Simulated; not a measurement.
# Be: band-structure calculation

- system: Be (Im-3m, 1 atom in the cell)
- method: DFT, PBEsol, all-electron LAPW, scalar-relativistic, no spin polarisation

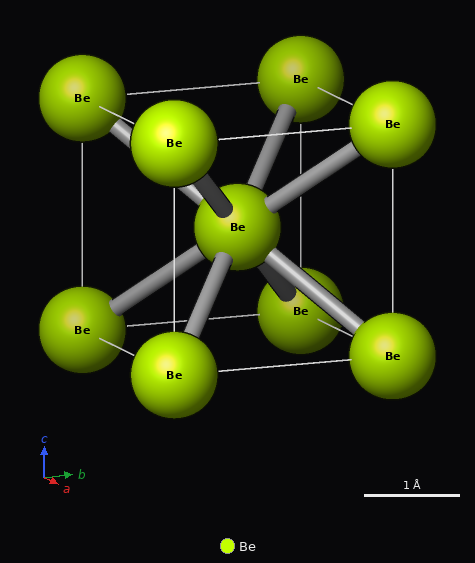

*The structure as given in the input (ball-and-stick view of the cell 2 times as large as that of the calculation, set on its symmetry axes, seen slightly off an axis). An atom can appear more than once, as a periodic image.*

Near neighbours in the periodic cell (some may lie outside the picture): Be has 8 Be at 2.16 Å.

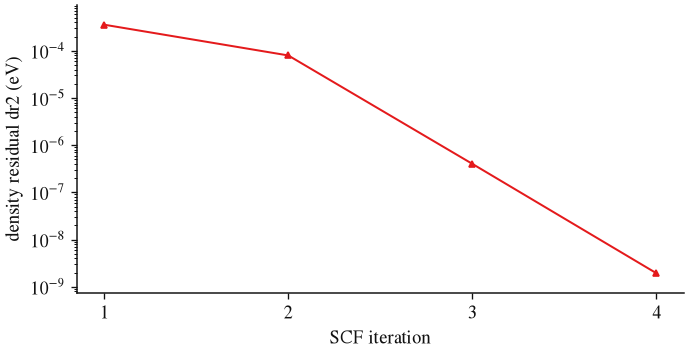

*Convergence of the self-consistent field: density residual dr2 against the SCF iteration.*

The residual falls at every step.

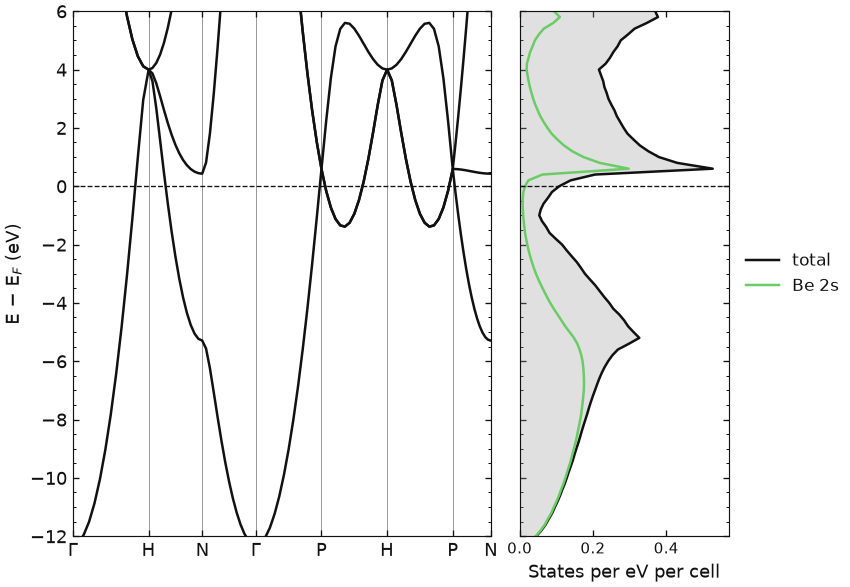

*Band structure along Γ–H–N–Γ–P–H–P–N and density of states (projected on atomic shells), with energies from the Fermi level.*

Bands cross the Fermi level: a metal at this level of theory.

The input that produced these results follows, with the program's output.

**The input**
```yaml
crystal:
  lattice:
    - [-1.2466291113, 1.2466291113, 1.2466291113]
    - [1.2466291113, -1.2466291113, 1.2466291113]
    - [1.2466291113, 1.2466291113, -1.2466291113]
  atoms:
    - { symbol: Be, position: [0.0, 0.0, 0.0] }
kpoints:
  mp_grid: { grid: [23, 23, 23] }
  band_path:
    path:
      - [0.0, 0.0, 0.0]
      - [0.5, -0.5, 0.5]
      - [0.0, 0.0, 0.5]
      - [0.0, 0.0, 0.0]
      - [0.25, 0.25, 0.25]
      - [0.5, -0.5, 0.5]
      - [0.25, 0.25, 0.25]
      - [0.0, 0.0, 0.5]
    npoints: 14
scf:
  occupations: { method: fermi_dirac, width: 0.1 }
hamiltonian:
  xc: pbesol
  pseudopotentials: { kind: all_electron, lapw: { basis_error: 0.001 } }
output:
  forces: true
  stress: true
  eigenvalues: true
  populations: true
  dos: { projected: true, de: 0.2, e_range: [-14, 8] }
```

Launch command:
```bash
dft run input.yaml --threads 1 --pin off --max-ram 2048MiB --backend cpu --events-out ev --progress --plain --runs-dir out
```

**The program's output**
```
Be: projections on atomic orbitals take those of the free atom 1s2 2s2, of charge +0.00 (hamiltonian.pseudopotentials.projection_atoms)
LAPW: plane waves up to 6.390 Å⁻¹, error target 1.0e-3 eV per atom; small_component_spin mean_spin; Be in spheres of 1.080 Å, 4 of its electrons in bands, Dirac shells [] (how accurate: hamiltonian.pseudopotentials.lapw.basis_error, Limitations)
Engine: dft, x86_64-unknown-linux-gnu
Pseudopotentials: kind: all_electron
Pseudopotential: Be, LAPW, valence charge 4, lapw/all_electron/scalar/gaussian/Be, Koelling and Harmon's equation, gaussian nucleus
Functional definition: PBEsol
  exchange = pbesol_x
  correlation = pbesol_c
Crystal: 1 atoms, lattice volume = 7.749 Å³
Basis set: ecut = 155.56774540856188 eV, 43 PW (Γ), exchange–correlation at level 2
Bands: 6, of which v1, the nominal top of the filled ones, is band 2 counted from 1 (1 counted from 0)
Symmetry: 48 space group operations
Space group: Im-3m (ITA 229), of the structure as read, at distance tolerance 2.0e-5 Å
k-points: 364 of 12167
Non-local potential: Be, projectors of the file, none
Initial density: superposition of atomic densities (chi_scale 0.1, normalization cell)
Initial wavefunctions: plane waves of lowest kinetic energy (no species holds an atomic orbital)
Functional: x = pbesol(κ = 0.804, μ = 0.12345679012345678), c = pbesol(β = 0.046)
iter 1 solved again at ethr=8.90e-6 eV; its pass at ethr=1.00e-1 eV (dr2=3.56e-4 eV) is discarded
SCF iter   1: F=—  HF=-399.412392 eV  |F-HF|=—  |Δ(HF+E_count)|=         —  Δρ=3.19e-3  dr2=3.56e-4  ethr=8.90e-6  ⟨swp⟩=3.7  Hψ=20187  notcnv=0
preconditioner: auto → none  [metal: Δε(μ)=0.091 eV  Ē_g=19.172 eV  σ=0.100 eV  W_gap=0.22  n_scr=0 (ndim 8)  ℏωp=18.9 eV  f_vac=0.000  D(μ)=0.15/eV (n_scr^D=0)]
SCF iter   2: F=—  HF=-399.407658 eV  |F-HF|=—  |Δ(HF+E_count)|=   4.73e-3  Δρ=1.51e-3  dr2=7.95e-5  ethr=8.90e-6  ⟨swp⟩=2.0  Hψ=6126  notcnv=0
iter 3 solved again at ethr=1.01e-8 eV; its pass at ethr=1.99e-6 eV (dr2=4.03e-7 eV) is discarded
SCF iter   3: F=—  HF=-399.406833 eV  |F-HF|=—  |Δ(HF+E_count)|=   8.25e-4  Δρ=1.09e-4  dr2=4.02e-7  ethr=1.01e-8  ⟨swp⟩=2.0  Hψ=10551  notcnv=0
SCF iter   4: F=-399.406836 eV  HF=-399.406836 eV  |F-HF|=6.18e-9  |Δ(HF+E_count)|=   2.88e-6  Δρ=7.43e-6  dr2=1.94e-9  ethr=1.01e-8  ⟨swp⟩=2.0  Hψ=6128  notcnv=0
SCF 1 converged in 4 iterations: F = -399.406836 eV  dr2 = 1.94e-9
NSCF: frozen V_eff on 99 k-points
SCF converged after 4 iterations
Free energy (F): -399.406836 eV
Harris-Foulkes:  -399.406836 eV  (|F-HF|=6.18e-9)
Internal energy: -399.401864 eV  (E = F + TS)
E sigma→0 (E₀):  -399.404350 eV
Entropy (-TS):   -0.004972 eV (-4.972 meV/atom)
Fermi energy:    9.665224 eV
--- Per-component energies (eV) ---
  E_band       = -173.354157
  E_kinetic    = 396.567963
  E_xc         = -76.856349
  E_electrostatic = -719.113478  (all electrons and nuclei)
  E_smearing   = -0.004972  (= −TS)
  E_closure    = 0.000000  (closes the sum)
  E_atoms      = -395.522351  (free atoms, spherical and without spin; not in F)
  Σ components = -399.406836   (vs F -399.406836, Δ=0.00e0)
  Basis errors (estimates in eV, not in F): energy 8.0e-4 per atom: plane waves 7.9e-4 (4.3e-4 summed), levels above the bands 4.6e-82, relativity 3.7e-9, radial functions 5.0e-6, core shells 0.0e0; eigenvalues (radial functions only) 1.1e-3; not estimated: angular momenta, meshes, grids; target (lapw.basis_error) 1.0e-3; muffin-tin radii Be 1.080 Å
--- Forces (eV/Å), atoms counted from 1 ---
  atom   1  Be     0.00000000    -0.00000000     0.00000000
  max |Σ_I F_I| component: 7.19e-32 eV/Å
--- Stress (GPa, compression-positive) ---
       -0.088068       0.000000       0.000000
        0.000000      -0.088068      -0.000000
        0.000000      -0.000000      -0.088068
  P = ⅓ Tr σ = -0.0881 GPa (-0.881 kbar)
--- Band table (eV; the first three rows and the last of 364) ---
  k-point 0: bands = ["-90.4301", "-2.6484", "29.2555", "29.2555", "29.2555", "40.6502"]
  k-point 1: bands = ["-90.4296", "-2.5820", "28.9244", "28.9761", "29.1759", "39.7188"]
  k-point 2: bands = ["-90.4279", "-2.3827", "27.9075", "28.2525", "28.9419", "37.8578"]
  k-point 363: bands = ["-90.3800", "13.2318", "13.7036", "13.7036", "19.5874", "20.0379"]
--- Löwdin populations: 1 site ---
  site symbol       q [e]
     0     Be      3.2237
  spilling = 0.194074 (of n_electrons = 4.000000)
```

**File dos.tsv**
```
# E-E_F[eV]	g_bin_mean(E)[states/eV]	N(E)
# format = dft-dos/2
# fermi_ev = 9.665224
# fermi_mp_grid = 23 23 23
# fermi_mp_shift = 0 0 0
# tetrahedron_fermi_ev = 9.720434
# g_bin_mean(E): the states in a bin one row spacing wide, centred on E, divided by that spacing. States that the method places at a single energy (under output.dos.method: tetrahedron, those of a tetrahedron whose four corners have one energy) are counted whole in the row whose bin holds that energy (on the edge of two bins, in the lower row). The sum of g_bin_mean over a run of rows, times the row spacing, is the number of states from half a spacing under the first of them to half a spacing over the last (a plain sum, not the trapezoid rule).
-14.000000	0.000000e0	2.000000e0
-13.800000	0.000000e0	2.000000e0
-13.600000	0.000000e0	2.000000e0
-13.400000	0.000000e0	2.000000e0
-13.200000	0.000000e0	2.000000e0
-13.000000	0.000000e0	2.000000e0
-12.800000	0.000000e0	2.000000e0
-12.600000	0.000000e0	2.000000e0
-12.400000	2.345773e-5	2.000000e0
-12.200000	2.390270e-2	2.001585e0
-12.000000	4.563692e-2	2.008939e0
-11.800000	5.951169e-2	2.019604e0
-11.600000	7.100474e-2	2.032634e0
-11.400000	7.984075e-2	2.047777e0
-11.200000	8.911569e-2	2.064680e0
-11.000000	9.619653e-2	2.083251e0
-10.800000	1.037716e-1	2.103220e0
-10.600000	1.105300e-1	2.124716e0
-10.400000	1.164493e-1	2.147391e0
-10.200000	1.230265e-1	2.171329e0
-10.000000	1.286543e-1	2.196544e0
-9.800000	1.338652e-1	2.222782e0
-9.600000	1.396179e-1	2.250120e0
-9.400000	1.450572e-1	2.278622e0
-9.200000	1.497311e-1	2.308094e0
-9.000000	1.547516e-1	2.338532e0
-8.800000	1.600891e-1	2.370009e0
-8.600000	1.649347e-1	2.402541e0
-8.400000	1.694563e-1	2.435969e0
-8.200000	1.743231e-1	2.470340e0
-8.000000	1.794742e-1	2.505713e0
-7.800000	1.845396e-1	2.542134e0
-7.600000	1.891886e-1	2.579500e0
-7.400000	1.942177e-1	2.617830e0
-7.200000	1.996296e-1	2.657204e0
-7.000000	2.054960e-1	2.697707e0
-6.800000	2.112112e-1	2.739385e0
-6.600000	2.172516e-1	2.782216e0
-6.400000	2.240777e-1	2.826322e0
-6.200000	2.320415e-1	2.871905e0
-6.000000	2.414813e-1	2.919211e0
-5.800000	2.528361e-1	2.968588e0
-5.600000	2.680666e-1	3.020499e0
-5.400000	2.982893e-1	3.076431e0
-5.200000	3.265586e-1	3.140105e0
-5.000000	3.106920e-1	3.204199e0
-4.800000	2.956977e-1	3.264826e0
-4.600000	2.851948e-1	3.322836e0
-4.400000	2.718925e-1	3.378783e0
-4.200000	2.555099e-1	3.431332e0
-4.000000	2.444284e-1	3.481250e0
-3.800000	2.310093e-1	3.528988e0
-3.600000	2.187204e-1	3.573803e0
-3.400000	2.064603e-1	3.616365e0
-3.200000	1.921087e-1	3.656241e0
-3.000000	1.780684e-1	3.693214e0
-2.800000	1.672846e-1	3.727713e0
-2.600000	1.558539e-1	3.760128e0
-2.400000	1.418699e-1	3.789874e0
-2.200000	1.283013e-1	3.816914e0
-2.000000	1.157178e-1	3.841874e0
-1.800000	9.817092e-2	3.862745e0
-1.600000	8.156724e-2	3.880736e0
-1.400000	7.258195e-2	3.895985e0
-1.200000	6.118134e-2	3.909486e0
-1.000000	5.355208e-2	3.920608e0
-0.800000	5.756147e-2	3.931361e0
-0.600000	6.514017e-2	3.944151e0
-0.400000	7.723121e-2	3.957643e0
-0.200000	8.812515e-2	3.974335e0
0.000000	1.082041e-1	3.993861e0
0.200000	1.389259e-1	4.018240e0
0.400000	2.058492e-1	4.050158e0
0.600000	5.268744e-1	4.128389e0
0.800000	4.297818e-1	4.224097e0
1.000000	3.800033e-1	4.304678e0
1.200000	3.510600e-1	4.377118e0
1.400000	3.278725e-1	4.444974e0
1.600000	3.107767e-1	4.508663e0
1.800000	2.943511e-1	4.569154e0
2.000000	2.837741e-1	4.626919e0
2.200000	2.745075e-1	4.682762e0
2.400000	2.652262e-1	4.736681e0
2.600000	2.587437e-1	4.788946e0
2.800000	2.500662e-1	4.839984e0
3.000000	2.422339e-1	4.889157e0
3.200000	2.374279e-1	4.937061e0
3.400000	2.312870e-1	4.983941e0
3.600000	2.280901e-1	5.030051e0
3.800000	2.221506e-1	5.074874e0
4.000000	2.163950e-1	5.118359e0
4.200000	2.346118e-1	5.163068e0
4.400000	2.463233e-1	5.211975e0
4.600000	2.558119e-1	5.261632e0
4.800000	2.674360e-1	5.314135e0
5.000000	2.758042e-1	5.368415e0
5.200000	2.953563e-1	5.425288e0
5.400000	3.135065e-1	5.486237e0
5.600000	3.475029e-1	5.551590e0
5.800000	3.774261e-1	5.625067e0
6.000000	3.697409e-1	5.700421e0
6.200000	3.594111e-1	5.773020e0
6.400000	3.534018e-1	5.844378e0
6.600000	3.485432e-1	5.914479e0
6.800000	3.435366e-1	5.983791e0
7.000000	3.356298e-1	6.051684e0
7.200000	3.295017e-1	6.118181e0
7.400000	3.237737e-1	6.183511e0
7.600000	3.180273e-1	6.247697e0
7.800000	3.120125e-1	6.310701e0
8.000000	3.059506e-1	6.372461e0
```

**File populations.tsv**
```
# site	symbol	l	j	q
# orbitals = lowdin
# n_electrons = 4.000000
# spilling = 0.194074
# projection_atom_Be: 1s2 2s2
0	Be	0_1S	-	1.995508
0	Be	0_2S	-	1.228195
```

**Summary**

- outcome: converged
- space group (tolerance 0.01 Å): Im-3m (229)
- electrons in bands (core shells apart): 4
- free energy: −399.4068 eV
- Fermi energy: 9.665 eV
- pressure: −0.09 GPa
- electronic character: metal
- largest force (length of the vector): under 0.001 eV/Å
- hardware: 1 thread of AMD EPYC (Zen 5), 32 GiB of memory available, shared host
- wall time: 2.1 s
- peak memory: 0.25 GiB
